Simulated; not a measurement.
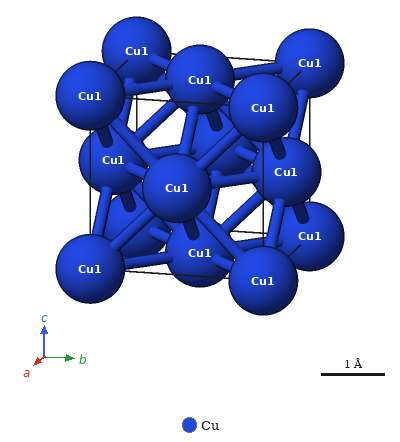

**Figure 1.** The input geometry (ball-and-stick view of the cell 4 times as large as that of the calculation, set on its symmetry axes, seen slightly off an axis; atoms are numbered from 1 in the order of the input).

**Cu: single-point calculation**

Cu (Fm-3m, 1 atom in the cell), computed with DFT, LDA, plane waves, PAW, no spin polarisation.

Figures and captions count atoms from 1; the log counts them from 0 in places.

The input:
```yaml
crystal:
  lattice:
    - [0.0, 1.4414539722, 1.4414539722]
    - [1.4414539722, 0.0, 1.4414539722]
    - [1.4414539722, 1.4414539722, 0.0]
  atoms:
    - { symbol: Cu, position: [0.0, 0.0, 0.0] }
kpoints:
  mp_grid: { grid: [18, 18, 18] }
  band_path:
    path:
      - [0.0, 0.0, 0.0]
      - [0.5, 0.0, 0.5]
      - [0.625, 0.25, 0.625]
      - [0.375, 0.375, 0.75]
      - [0.0, 0.0, 0.0]
      - [0.5, 0.5, 0.5]
      - [0.5, 0.25, 0.75]
      - [0.5, 0.0, 0.5]
    npoints: 8
scf:
  occupations: { method: fermi_dirac, width: 0.05 }
hamiltonian:
  xc: lda
  pseudopotentials: { kind: paw }
output:
  forces: true
  stress: true
  eigenvalues: true
  populations: true
  write_density: true
  write_potential: true
  elf: true
  volumetric_format: npy
basis:
  ecutwfc: "44.1 Ry"
```

Hardware: 1 thread of Arm Neoverse V2, 24 GiB of memory available, shared host.

Command:
```bash
dft run input.yaml --threads 1 --pin off --max-ram 2048MiB --backend cpu --events-out ev --progress --plain --runs-dir out
```

Output:
```
Engine: dft, aarch64-unknown-linux-gnu
Pseudopotentials: kind: paw
Pseudopotential: Cu, paw, valence charge 19, recommended cutoff 420 eV (normal), Cu.paw
Functional definition: SPW92
  exchange = slater_x
  correlation = pw_c
Crystal: 1 atoms, lattice volume = 5.990 Å³
Basis set: ecut = 600.0110667240353 eV, 181 PW (Γ)
Bands: 14, of which v1, the nominal top of the filled ones, is band 10 counted from 1 (9 counted from 0)
Symmetry: 48 space group operations
Space group: Fm-3m (ITA 225), of the structure as read, at distance tolerance 1.8e-5 Å
k-points: 195 of 5832
Non-local potential: Cu, projectors of the file, l = 0: 3, l = 1: 2, l = 2: 3, l = 3: 1
PAW form: soft (Blöchl's): semilocal exchange-correlation on the pseudo side does not see the compensation charge
PAW frozen core: Cu, regenerated for the run's functional, and the local potential with it (the file was generated under x = pbe(κ = 0.804, μ = 0.2195149727645171), c = pbe(β = 0.06672455060314922))
PAW one-centre angular grid: Cu, 590 points (default); XC on 64 Gauss nodes
Initial density: superposition of atomic densities (neutral atoms: chi_scale 0, normalization atom), corrected by the library's trained network
Initial wavefunctions: pseudopotential atomic-orbital guess
Functional: x = slater, c = lda
SCF iter   1: F=—  HF=-6551.563099 eV  |F-HF|=—  |Δ(HF+E_count)|=         —  Δρ=1.07e-2  dr2=3.68e-3  ethr=1.77e-3  ⟨swp⟩=5.3  Hψ=15084  notcnv=0
preconditioner: auto → none  [metal: Δε(μ)=0.085 eV  Ē_g=27.443 eV  σ=0.050 eV  W_gap=0.39  n_scr=0 (ndim 8)  ℏωp=50.3 eV  f_vac=0.000  D(μ)=0.18/eV (n_scr^D=0)]
SCF iter   2: F=—  HF=-6551.563261 eV  |F-HF|=—  |Δ(HF+E_count)|=   1.61e-4  Δρ=4.76e-3  dr2=5.46e-4  ethr=1.94e-5  ⟨swp⟩=2.0  Hψ=5779  notcnv=0  defer=44
SCF iter   3: F=—  HF=-6551.564710 eV  |F-HF|=—  |Δ(HF+E_count)|=   1.45e-3  Δρ=9.77e-3  dr2=2.65e-3  ethr=2.87e-6  ⟨swp⟩=2.0  Hψ=5333  notcnv=0  defer=44
SCF iter   4: F=—  HF=-6551.563811 eV  |F-HF|=—  |Δ(HF+E_count)|=   8.98e-4  Δρ=7.46e-4  dr2=1.27e-5  ethr=2.87e-6  ⟨swp⟩=2.0  Hψ=5311  notcnv=0  defer=44
SCF iter   5: F=—  HF=-6551.563786 eV  |F-HF|=—  |Δ(HF+E_count)|=   2.56e-5  Δρ=7.37e-5  dr2=1.63e-7  ethr=6.67e-8  ⟨swp⟩=2.0  Hψ=3752  notcnv=0  defer=44
SCF iter   6: F=-6551.563786 eV  HF=-6551.563786 eV  |F-HF|=4.98e-10  |Δ(HF+E_count)|=   8.35e-8  Δρ=3.36e-6  dr2=2.38e-10  ethr=5.26e-10  ⟨swp⟩=8.7  Hψ=17199  notcnv=0
SCF 1 converged in 6 iterations: F = -6551.563786 eV  dr2 = 2.38e-10
  greatest PAW one-centre occupation: 1.000 electrons in one spin orbital (limit 2), on the Cu atom at site 0 (counted from 0), in its partial waves of l = 1
```

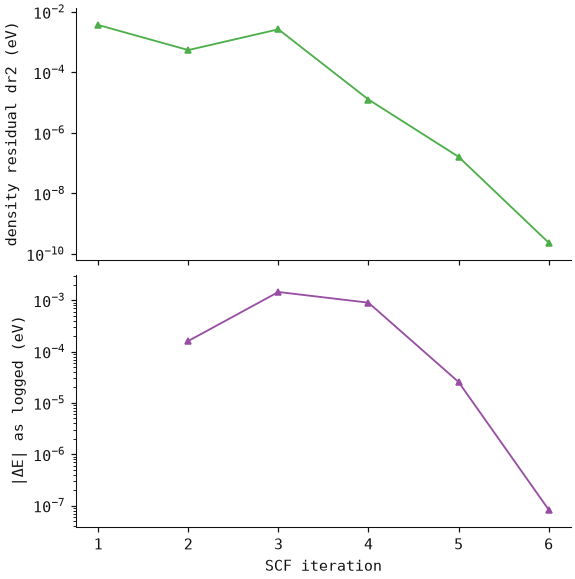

**Figure 2.** Convergence of the self-consistent field: density residual dr2 and size of the energy change against the SCF iteration. The residual comes down, with one marked jump up, by a factor of about 5, at step 3.

```
NSCF: frozen V_eff on 57 k-points
SCF converged after 6 iterations
Free energy (F): -6551.563786 eV
Harris-Foulkes:  -6551.563786 eV  (|F-HF|=4.98e-10)
Internal energy: -6551.562325 eV  (E = F + TS)
E sigma→0 (E₀):  -6551.563055 eV
Entropy (-TS):   -0.001461 eV (-1.461 meV/atom)
Fermi energy:    37.788894 eV
--- Per-component energies (eV) ---
  E_band       = -21.493621
  E_kinetic    = 316.390626
  E_local      = -2734.174285  (includes V_loc(G=0)·N_el)
  E_nonlocal   = 406.819766
  E_hartree    = 1285.883599
  E_xc         = -96.591553
  E_vxc        = -125.420642  (∫ρ·V_xc dr)
  E_paw        = -1596.777774  (= ΣΔE_a)
  E_vpaw       = -456.875251  (= ΣTr[D̂ρ^β])
  E_aug_tail   = 0.000117  (compensation charges beyond the density's cutoff)
  E_ewald      = -4133.562480
  E_core_change = 0.449660  (= ΣΔE_core)
  E_smearing   = -0.001461  (= −TS)
  E_closure    = 0.000000  (closes the sum)
  Σ components = -6551.563786   (vs F -6551.563786, Δ=0.00e0)
--- Forces (eV/Å), atoms counted from 1 ---
  atom   1  Cu     0.00000000    -0.00000000    -0.00000000
  max |Σ_I F_I| component: 6.57e-32 eV/Å
--- Stress (GPa, compression-positive) ---
      484.221765       0.000000      -0.000000
       -0.000000     484.221765       0.000000
       -0.000000      -0.000000     484.221765
  P = ⅓ Tr σ = 484.2218 GPa (4842.218 kbar)
--- Band table (eV; the first three rows and the last of 195) ---
  k-point 0: bands = ["-77.2431", "-34.3502", "-34.3502", "-34.3502", "21.4417", "30.7514", "30.7514", "30.7514", "33.1395", "33.1395", "64.6410", "72.8822", "72.8822", "72.8822"]
  k-point 1: bands = ["-77.2343", "-34.3890", "-34.3551", "-34.3551", "21.6309", "30.6773", "30.8106", "30.8106", "33.1100", "33.1100", "64.5590", "70.9142", "72.7772", "72.7772"]
  k-point 2: bands = ["-77.2089", "-34.5002", "-34.3692", "-34.3692", "22.1833", "30.4793", "30.9641", "30.9641", "33.0465", "33.0465", "63.8936", "68.1036", "72.5247", "72.5247"]
  k-point 194: bands = ["-76.8539", "-35.2172", "-35.0910", "-34.8057", "27.4684", "28.8945", "29.9998", "32.9990", "35.1815", "46.1308", "48.5601", "50.1641", "54.0498", "74.6789"]
--- Löwdin populations: 1 site ---
  site symbol       q [e]
     0     Cu     18.8236
  spilling = 0.009284 (of n_electrons = 19.000000)
```

File populations.tsv:
```
# site	symbol	l	j	q
# orbitals = lowdin
# n_electrons = 19.000000
# spilling = 0.009284
0	Cu	0_3S	-	1.983813
0	Cu	0_4S	-	1.041381
0	Cu	1_3P	-	5.997913
0	Cu	2_3D	-	9.800491
```

File rho_z.tsv:
```
# z_ang	rho[e/angstrom^3]
# format = dft-planar-average/11
# lattice	0.000000000	1.441453972	1.441453972
# lattice	1.441453972	0.000000000	1.441453972
# lattice	1.441453972	1.441453972	0.000000000
# sites	1
# site	29	0.000000000	0.000000000	0.000000000
0.000000	7.445163e0
0.113251	6.945407e0
0.226503	5.678229e0
0.339754	4.156901e0
0.453005	2.825530e0
0.566257	1.872073e0
0.679508	1.277009e0
0.792759	9.403747e-1
0.906011	7.702590e-1
1.019262	7.177062e-1
1.132513	7.702590e-1
1.245765	9.403747e-1
1.359016	1.277009e0
1.472267	1.872073e0
1.585518	2.825530e0
1.698770	4.156901e0
1.812021	5.678229e0
1.925272	6.945407e0
```

File v_z.tsv:
```
# z_ang	v_es[eV]	v_tot[eV]
# format = dft-planar-average/11
# xc	lda
# density_cutoff_ev	2400.0442668961414
# datasets	Cu=:simpson_from_first_knot:soft:shift=-2679975
# lattice	0.000000000	1.441453972	1.441453972
# lattice	1.441453972	0.000000000	1.441453972
# lattice	1.441453972	1.441453972	0.000000000
# sites	1
# site	29	0.000000000	0.000000000	0.000000000
0.000000	6.227964e0	-1.168425e1
0.113251	6.634415e0	-1.115060e1
0.226503	7.852031e0	-9.574047e0
0.339754	9.874517e0	-7.021404e0
0.453005	1.264981e1	-3.623933e0
0.566257	1.603521e1	3.979351e-1
0.679508	1.970683e1	4.652916e0
0.792759	2.315008e1	8.567468e0
0.906011	2.567487e1	1.140012e1
1.019262	2.660504e1	1.243751e1
1.132513	2.567487e1	1.140012e1
1.245765	2.315008e1	8.567468e0
1.359016	1.970683e1	4.652916e0
1.472267	1.603521e1	3.979351e-1
1.585518	1.264981e1	-3.623933e0
1.698770	9.874517e0	-7.021404e0
1.812021	7.852031e0	-9.574047e0
1.925272	6.634415e0	-1.115060e1
```

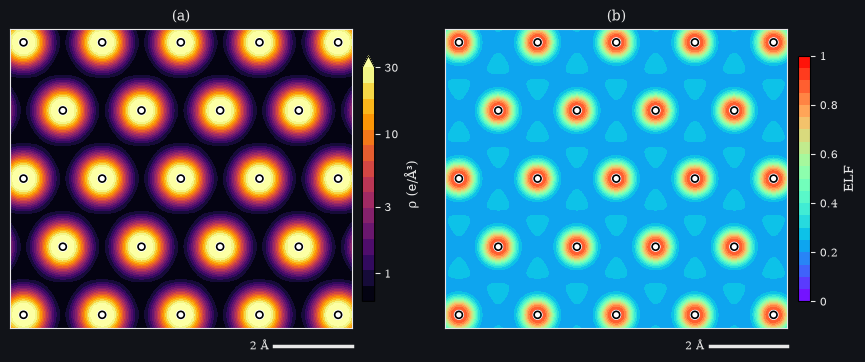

**Figure 3.** (a) valence pseudo-density; (b) ELF on the (111) plane of the conventional cell. Circles mark the nuclei in the plane (Cu). The section cuts through Cu sites. Cu–Cu (2.04 Å): the density is about 0.77 e/Å³ at the midpoint; the ELF is about 0.25 at the midpoint (no shared electron pair). Away from the nuclei the density in this plane falls to 0.63 e/Å³ at its lowest. The strong features right at Cu lie inside the PAW spheres (semicore, d or f shells) and say nothing about bonding. The fields are those of the smooth PAW valence density.

Key numbers:

| quantity | value |
| --- | --- |
| outcome | converged |
| space group (tolerance 0.01 Å) | Fm-3m (225) |
| electrons treated | 19 |
| free energy | −6551.5638 eV |
| Fermi energy | 37.789 eV |
| pressure | 484.22 GPa |
| largest force (length of the vector) | under 0.001 eV/Å |
| wall time | 2.9 s |
| peak memory | 0.28 GiB |

Settings noted for this run: basis.ecutwfc = "44.1 Ry". The cell is under a pressure of 484 GPa at this level, so it is not at its volume of zero pressure.
